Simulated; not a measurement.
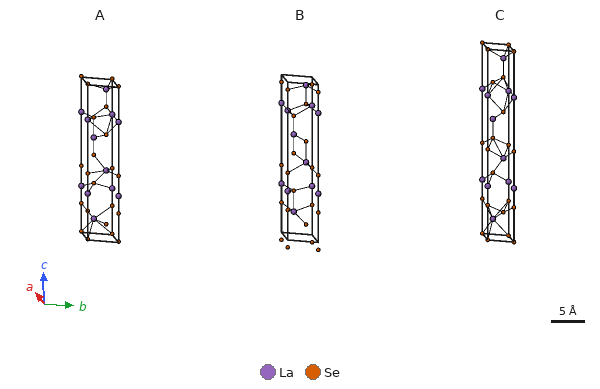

3 geometries from one relaxation of a crystal of La₂Se₃ (a generated structure, set up in R3m), in shuffled order. A ball-and-stick model of the conventional cell (3 times the calculation's cell), seen from a free direction. Lengths and directions refer to the drawn axes.

The start is a swapped structure.

These are results of DFT, PAW plane waves, PBE, not measurements. (plane-wave cutoff 420 eV; k-point mesh 6 × 6 × 6; occupations fermi dirac; smearing width 0.0503 eV; no spin polarisation; cell and atoms relaxed; force threshold 0.03 eV/Å; at most 60 steps)

> Order the frames from highest to lowest energy.

C, A, B. They are steps 0, 8, 23, at +1040 meV per atom, +211 meV per atom relative to the last. The energy falls by 1040 meV per atom in 20 accepted moves (23 points after the start). The largest force component goes from 2.2 to 0.022 eV/Å. The pressure goes from 4.65 to −0.01 GPa. The line search rejected the trial step at point 18 of the run, counted from 0. At 2 points the geometry stayed and the basis and grid were re-selected for the new cell (energy shift of 4.5 meV per atom at most each time). The atom that moves furthest relative to the cell is a La atom (1.53 Å along +c). Largest moves by element: La 1.53 Å, Se 1.22 Å. The drawn cell changes as follows: a = b 4.232 → 4.941 Å (+16.7 %), c 30.066 → 24.866 Å (−17.3 %); the volume changes by +12.7 %. Some distances before and after: La–Se 7.276 → 3.312 Å, La–Se 5.803 → 2.902 Å, La–Se 3.676 → 5.736 Å, Se–Se 2.728 → 3.740 Å. New near contacts form: La–Se (5.80 → 2.90 Å), La–Se (7.28 → 3.31 Å). Near contacts open: La–Se (3.68 → 5.74 Å). Bond angles that change, for instance: Se–La–Se 100.1° → 169.9°, Se–La–Se 122.3° → 78.7°, La–Se–La 70.6° → 111.1°. The space group stays R3m (No. 160). Cost: 13 min on 2 threads of Arm Neoverse N1 (shared host), peak memory 0.64 GiB.
